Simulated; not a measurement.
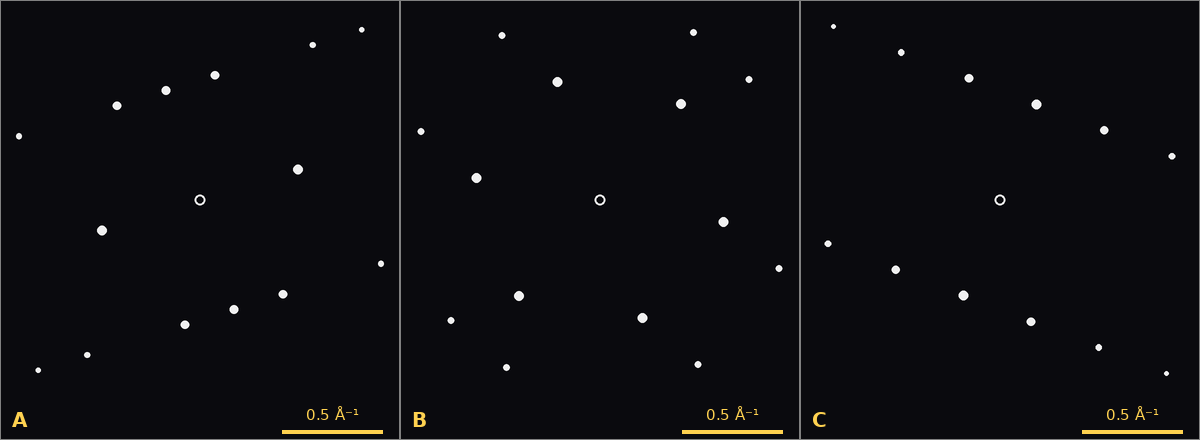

Computed electron diffraction patterns, 300 kV, single scattering only, B = 0.5 Å².

All three come from C, space group Pm-3n (No. 223), a = 3.902 Å. Structure: the input geometry of an electronic-structure calculation (not necessarily at equilibrium); the starting structure was generated, so it need not be a known form of this composition.

```
C
1.0
     3.90239    0.00000    0.00000
     0.00000    3.90239    0.00000
     0.00000    0.00000    3.90239
C
8
Direct
  0.00000 0.00000 0.00000
  0.50000 0.50000 0.50000
  0.25000 0.00000 0.50000
  0.75000 0.00000 0.50000
  0.50000 0.25000 0.00000
  0.50000 0.75000 0.00000
  0.00000 0.50000 0.25000
  0.00000 0.50000 0.75000
```

### Assign the zone axes [110], [111], [210] to A, B and C.

A is [210]: rectangular net of 0 0 1 (itself extinct) at d = 3.90 Å and 1 -2 0 at d = 1.75 Å, at 90.0°. B is [111]: hexagonal net of 1 -1 0 (itself too weak to see) at d = 2.76 Å and 1 0 -1 (itself too weak to see) at d = 2.76 Å, at 60.0°. C is [110]: rectangular net of 1 -1 0 (itself too weak to see) at d = 2.76 Å and 0 0 2 at d = 1.95 Å, at 90.0°.

Cost: the run behind this (8 atoms in its input) took 0.68 s (wall time) on 4 threads of Arm Neoverse V1, with a peak memory of 0.32 GiB. The command was `dft run input.yaml --threads 4 --pin off --max-ram 8192MiB --backend cpu --events-out ev --progress --plain --runs-dir out`. The host was shared with other jobs. The program was a development build.
